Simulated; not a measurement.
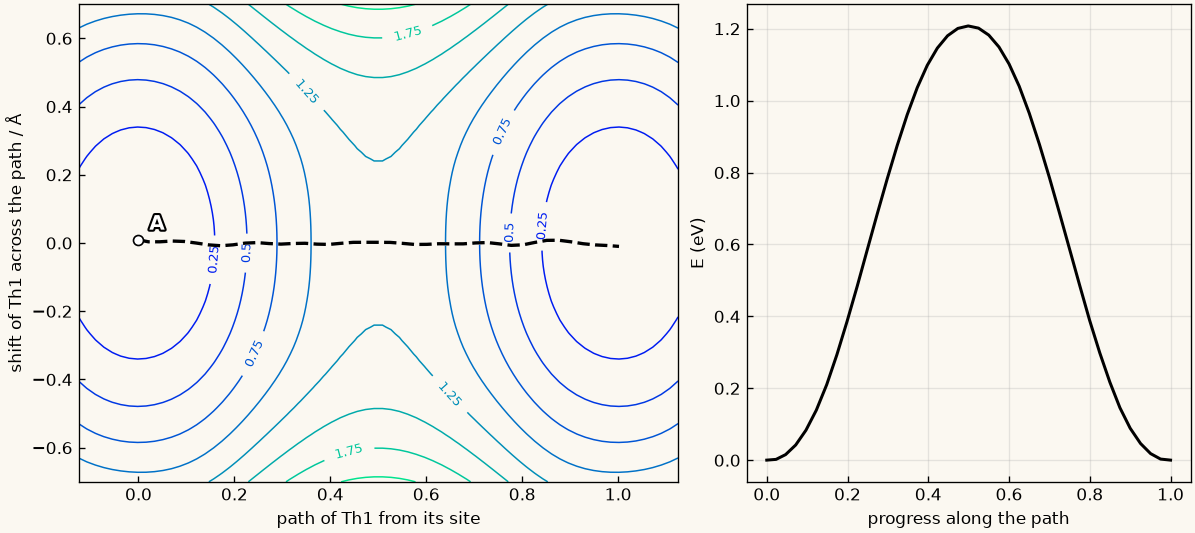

Th (Fm-3m phase) with one Th vacancy (7 atoms in the cell). An atom moved over a plane that holds its own site and a neighbouring vacancy (x, y and z along the cube axes). The first coordinate is: path of Th1 from its site (0) to the vacancy (1), 3.566 Å; the second: shift of Th1 across the path, along the Cartesian direction [−1 1 0]. Nothing is relaxed (all other atoms held at the sites of the perfect crystal). The scan uses an 11 × 9 grid; 25 points were computed and 74 follow by symmetry. Points are written as (first, second). Energies are in eV per cell, from the lowest grid point. All numbers below come from DFT PBE, scalar-relativistic, plane waves, PAW. Settings: cutoff 420 eV, k-mesh 6×6×6, gaussian smearing 0.15 eV, no spin polarisation.

The picture shows contour lines labelled in eV, a line along the lowest path, the energy along the path at the right, the start A. Between grid points the surface is interpolated.

Describe the path and its barrier.

The easiest path leads from the well at (0.000, 0.000 Å) [nearest 10 Th at 3.57 Å] to a well of about the same depth at (1.000, 0.000 Å) [nearest 10 Th at 3.57 Å]. Its highest point lies about 1.2 eV above the bottom of the first well on the interpolated surface, at (0.500, 0.000 Å) [nearest 4 Th at 3.09 Å]. This is the barrier on the constrained surface; relaxing the other coordinates would change it.

Timing: the run behind this (7 atoms in its input) took 10 min (wall time) on 4 threads of Arm Neoverse V1. The command was `dft run input.yaml --threads 4 --pin off --max-ram 10240MiB --backend cpu --events-out ev --progress --plain --runs-dir out`. The host was shared, so the time is rough. The program was a development build.
